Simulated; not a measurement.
Consider BiTe.

```yaml
crystal:
  lattice:
    - [5.48885, 0.00000, 0.00000]
    - [-2.74443, 4.75349, 0.00000]
    - [0.00000, 0.00000, 6.41287]
  atoms:
    - { symbol: Bi, position: [0.66667, 0.33333, 0.75000] }
    - { symbol: Bi, position: [0.33333, 0.66667, 0.25000] }
    - { symbol: Te, position: [0.66667, 0.33333, 0.25000] }
    - { symbol: Te, position: [0.33333, 0.66667, 0.75000] }
```

Space group P6₃/mmc; started from the wurtzite prototype, which need not be the ambient phase; changed on purpose from its base cell (volume × 1.040).

All numbers below come from DFT PBEsol, scalar-relativistic, plane waves, PAW.

What will maps of the valence pseudo-density and electron localisation function show?

Answer. Bi–Te (3.17 Å): ρ at the midpoint is about 0.24 e/Å³; the ELF peaks at about 0.60 in the valence shell of Te, 1.3 Å from its nucleus, and drops to about 0.35 between the two atoms.

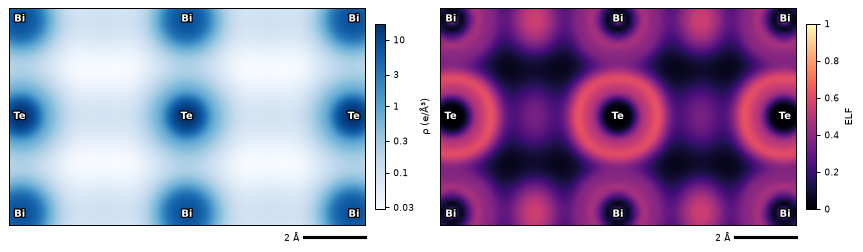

Computed valence pseudo-density and electron localisation function on the (010) plane of the conventional cell, in this order. 

The PBEsol fixed-volume relaxation behind this (4 atoms in its input) took 14 s of wall time on 4 threads of AMD EPYC (Zen 3), with a peak memory of 0.63 GiB. Launch command: `dft run input.yaml --threads 4 --pin off --max-ram 4096MiB --backend cpu --events-out ev --progress --plain --runs-dir out`. The host was shared with other jobs. The program was a development build.
